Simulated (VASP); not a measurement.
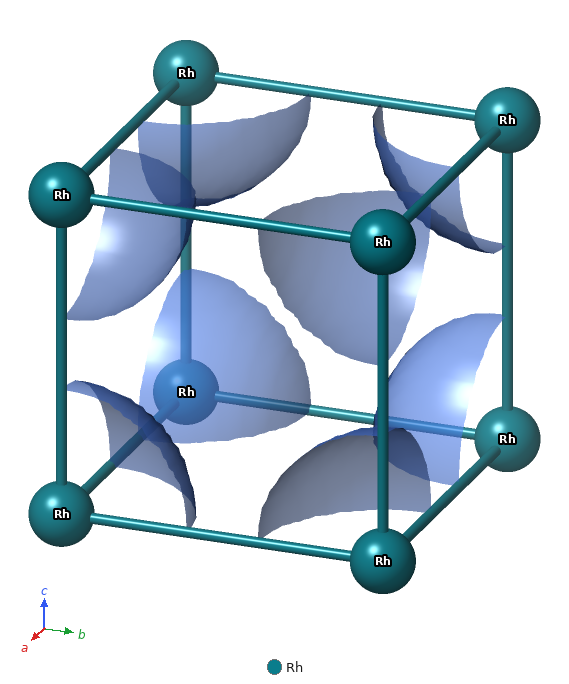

Figure. Rh. Isosurface of the valence electron density at 0.8 e/Å³ (blue), seen at an oblique angle. Sticks mark near contacts.

Space group Pm-3m; a generated structure, not necessarily the stable one.

Method: Kohn-Sham DFT of a periodic cell, PBEsol, VASP PAW PBE potentials, recommended in VASP 6.6.1.

The density is the valence pseudo-density of a PAW calculation; it isn't the true density close to the nuclei.

How is the density connected at this value?

Answer. At this value the density breaks into separate islands; it holds about 75 % of the electrons treated as valence. It bridges none of the near contacts. It is pinched off along the shortest Rh–Rh (2.50 Å) contacts. On the grid the lowest density along these lines, outside the cores, is 0.49 e/Å³ (Rh–Rh, 2.50 Å).

The PBEsol single point behind this took 46 s of wall time on one MPI rank of Intel Xeon Platinum 8259CL (Skylake/Cascade Lake). Launch command: `mpirun -np 1 vasp_std > vasp.out`. The host was shared with other jobs.
